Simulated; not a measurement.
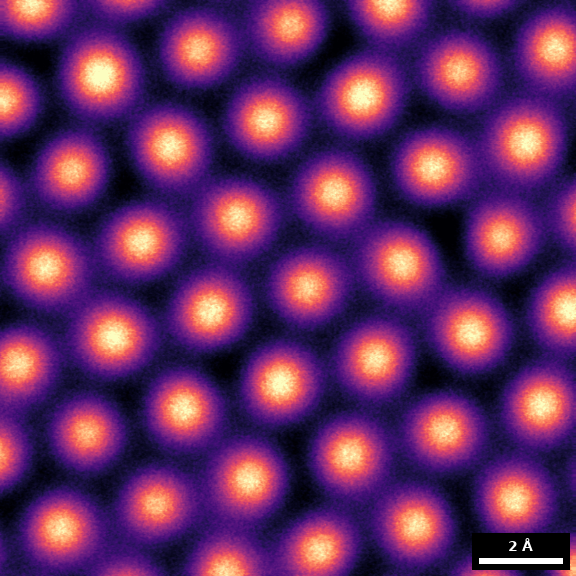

Z-contrast image of PrAs (Fm-3m, No. 225). Simulation: incoherent imaging, intensity Z^1.7 per atom, probe width 1.24 Å, thin sample. Shot noise, a slight drift and the speckle of an amorphous layer were added. Atomic positions: the geometry given to an electronic-structure calculation, possibly off equilibrium.

```
Pr As
1.0
     5.90951    0.00000    0.00000
     0.00000    5.90951    0.00000
     0.00000    0.00000    5.90951
Pr As
4 4
Cartesian
  2.9548 0.0000 0.0000
  2.9548 2.9548 2.9548
  0.0000 0.0000 2.9548
  0.0000 2.9548 0.0000
  0.0000 0.0000 0.0000
  0.0000 2.9548 2.9548
  2.9548 0.0000 2.9548
  2.9548 2.9548 0.0000
```

Which beam direction gives this image, [210], [110], [221] or [111]? (Directions equivalent by symmetry count as one.)

[111]. The projected cells are 1.32 × 2.95 Å, 90° for [210]; 3.62 × 3.62 Å, 109° for [110]; 1.39 × 2.20 Å, 108° for [221]; 2.41 × 2.41 Å, 120° for [111], and the image repeats as the [111] one does.

The calculation behind this (2 atoms in its input, 2 SCF iterations) took 11 s (wall time) on 4 threads of Arm Neoverse N1, with a peak memory of 0.49 GiB. The host was shared with other jobs. The program was a development build.
